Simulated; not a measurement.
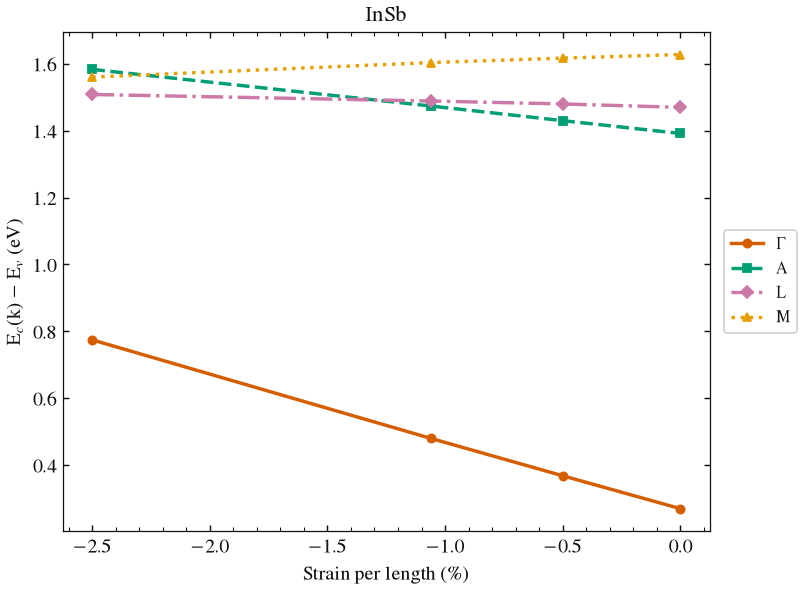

Lowest conduction level at each named k point, counted from the valence-band top at Γ. The names follow the standardised cell of this lattice; in reduced coordinates of the cell that was run, A is (0, 0, 0.5), L is (0.5, 0, 0.5) and M is (0.5, 0, 0).

System: wurtzite InSb, space group P6_3mc (No. 186), 4 atoms in the cell, relaxed with r2SCAN; unstrained, a = 4.625 Å, c = 7.610 Å (hexagonal axes). All lengths are scaled by the strain listed, and the atoms are relaxed again with r2SCAN. Points keep the names and reduced coordinates of the unstrained primitive cell. HSE06, built-in PAW set, no spin polarisation, no spin-orbit coupling, 6×6×2 k mesh, 420 eV cutoff.

> How does each level move from −2.5 % to 0 %?

Γ falls by 0.50 eV, A falls by 0.19 eV, L falls by 0.04 eV and M rises by 0.07 eV.

> Which of these conduction levels is lowest, and does that change?

The lowest is the one at Γ, over the whole range, so among these points the gap stays direct.

> How fast do the levels move with strain?

Straight lines through the points have slopes of −202 at Γ, −77 at A, −15 at L and +27 at M (meV for each 1 % of strain).

The values:
```csv
strain,Γ (eV),A (eV),L (eV),M (eV)
−2.5 %,0.77,1.58,1.51,1.56
−1.06 %,0.48,1.47,1.49,1.60
−0.5 %,0.37,1.43,1.48,1.62
0 %,0.27,1.39,1.47,1.63
```

Spin-orbit coupling is left out, which matters for Sb and In. The PAW data sets were made with another functional. The usual form of InSb is zincblende. The k mesh is thin for exact exchange. The k mesh is coarse, so the values aren't converged, least of all with exact exchange.

Time and hardware: 4 timed runs behind this (HSE06 single point; inputs of 4 atoms) took 74 s to 3.4 min of wall time each, on 2 to 4 threads (processor not recorded). The program was a development build.
